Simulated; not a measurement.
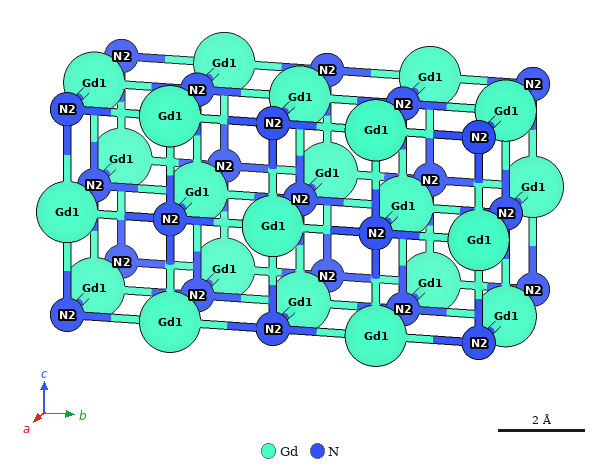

This is crystalline GdN (built on the rocksalt type). Style: ball-and-stick. Shown: the conventional cell (4 times the calculation's cell), repeated 1 × 2 × 1 with one cell outlined, slightly off an axis. Lengths and directions refer to the drawn axes.

The calculation used DFT PBE, scalar-relativistic, plane waves, PAW. Settings: plane-wave cutoff 420 eV; k-point mesh 12 × 12 × 12; occupations gaussian; smearing width 0.05 eV; collinear spin.

Now this is done to it. The cell is strained by +3.0 % along c and none across it (volume +3.0 %), the atoms keeping their fractional coordinates. No relaxation follows.

Q: What does the calculation give for the changed structure?

A: The energy rises by 11.2 meV per atom. The pressure goes from −0.1 to −4.0 GPa. The principal stresses (compression positive) are −7.2 GPa along c and −2.4 GPa across it. All forces vanish by symmetry. The absolute magnetisation stays at 7.19 μB per cell. Among the bonded contacts that change: Gd–N 2.493 → 2.493 to 2.568 Å. The space group (tolerance 0.01 Å) goes from Fm-3m (No. 225) to I4/mmm (No. 139).

The changed structure in the same view:

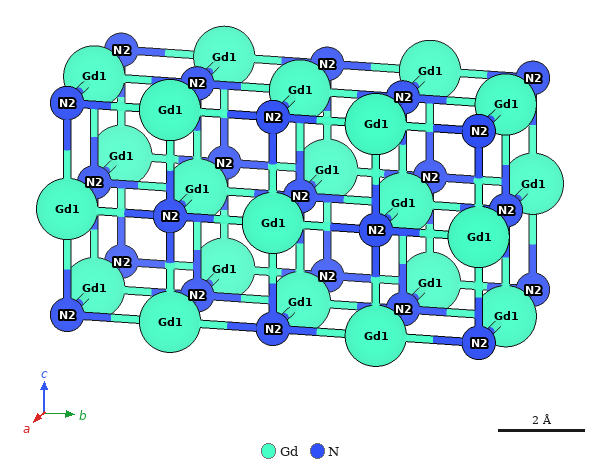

Timing: of two timed runs behind this (PBE single point; inputs of 2 atoms), the shorter took 8.9 s of wall time and the longer 15 s, on 2 threads of Intel Xeon Platinum 8259CL (Skylake/Cascade Lake). Launch command: `dft run input.yaml --threads 2 --pin off --max-ram 3072MiB --backend cpu --events-out ev --progress --plain --runs-dir out`. The hosts were shared, so the times are rough. The program was a development build.
